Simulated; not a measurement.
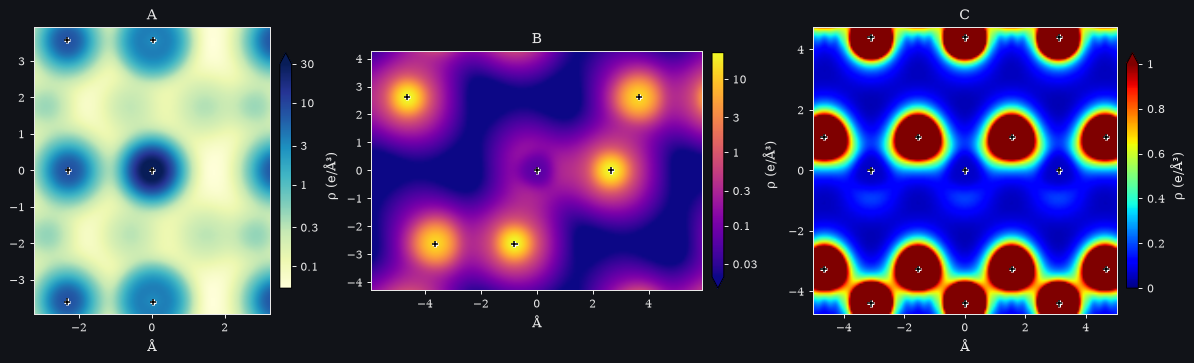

The valence electron density of 3 systems, each on a plane through atoms (crosses mark nuclei in the plane).

Computed with DFT, PBE with spin-orbit coupling, plane waves, PAW.

System 1: AlIn2Sb3, the (110) plane of the conventional cell. Space group P3m1; started from the ordered alloy on zincblende lattice prototype, which need not be the ambient phase.

```
CELL_PARAMETERS angstrom
4.54529 0.00000 0.00000
-2.27264 3.93633 0.00000
0.00000 0.00000 11.13113
ATOMIC_POSITIONS crystal
Al 0.00000 0.00000 0.99942
In 0.66667 0.33333 0.67232
In 0.33333 0.66667 0.32892
Sb 0.66667 0.33333 0.92759
Sb 0.33333 0.66667 0.58264
Sb 0.00000 0.00000 0.23911
```

System 2: YLu3O6, the (011) plane of the conventional cell. Space group Pm; a structure from a database of computed crystals, not necessarily the ambient phase; started from the A-type host prototype, which need not be the ambient phase; computed pressure about 4 GPa in this cell.

```
CELL_PARAMETERS angstrom
5.77747 0.00000 -0.00025
0.00000 3.58863 0.00000
-0.00026 0.00000 6.21700
ATOMIC_POSITIONS crystal
Lu 0.75115 0.00000 0.33199
Lu 0.25082 0.50000 0.16887
O 0.35374 0.00000 0.33239
O 0.64293 0.50000 0.17059
O 0.99687 0.00000 0.00508
Y 0.75658 0.50000 0.83457
Lu 0.25453 0.00000 0.66396
O 0.34732 0.50000 0.83395
O 0.64372 0.00000 0.66269
O 0.00234 0.50000 0.49593
```

System 3: Al3GaN4, the (010) plane of the conventional cell. Space group Amm2; started from the ordered alloy on zincblende lattice prototype, which need not be the ambient phase; computed pressure about 5 GPa in this cell.

```xyz
16
Lattice="3.1136 0.0000 0.0000 0.0000 6.2271 0.0000 0.0000 0.0000 8.7975" Properties=species:S:1:pos:R:3 pbc="T T T"
Al    0.0000    0.0000    0.0011
Al    0.0000    3.1135    4.3999
Al    1.5568    4.6732    2.1997
Al    1.5568    1.5596    6.5985
Al    1.5568    1.5539    2.1997
Al    1.5568    4.6674    6.5985
Ga    0.0000    0.0000    4.3974
Ga    0.0000    3.1135    8.7961
N     1.5568    0.0000    1.1007
N     1.5568    3.1135    5.4995
N     0.0000    4.6373    3.2745
N     0.0000    1.5238    7.6733
N     0.0000    1.5898    3.2745
N     0.0000    4.7033    7.6733
N     1.5568    3.1135    1.1473
N     1.5568    0.0000    5.5461
```

Q: Match each panel to its system.

A: Panel A is system 2, YLu3O6: the plane holds Lu, O and Y. Panel B is system 1, AlIn2Sb3: the plane holds Al, In and Sb. Al–Sb (2.67 Å): ρ at the midpoint is about 0.41 e/Å³. Panel C is system 3, Al3GaN4: the plane holds Al, Ga and N. Al–N (1.91 Å): the density is about 0.67 e/Å³ at the midpoint.

Time and hardware: 3 timed runs behind this (inputs of 6 to 10 atoms) needed 11 s to 1.9 min of wall time each, on 4 threads of AMD EPYC 9R45 (Zen 5) or Intel Xeon Platinum 8488C (Sapphire Rapids). Launch command: `dft run input.yaml --threads 4 --pin off --max-ram 6451MiB --backend cpu --events-out ev --progress --plain --runs-dir out`. The machines were shared, and the program was a development build.
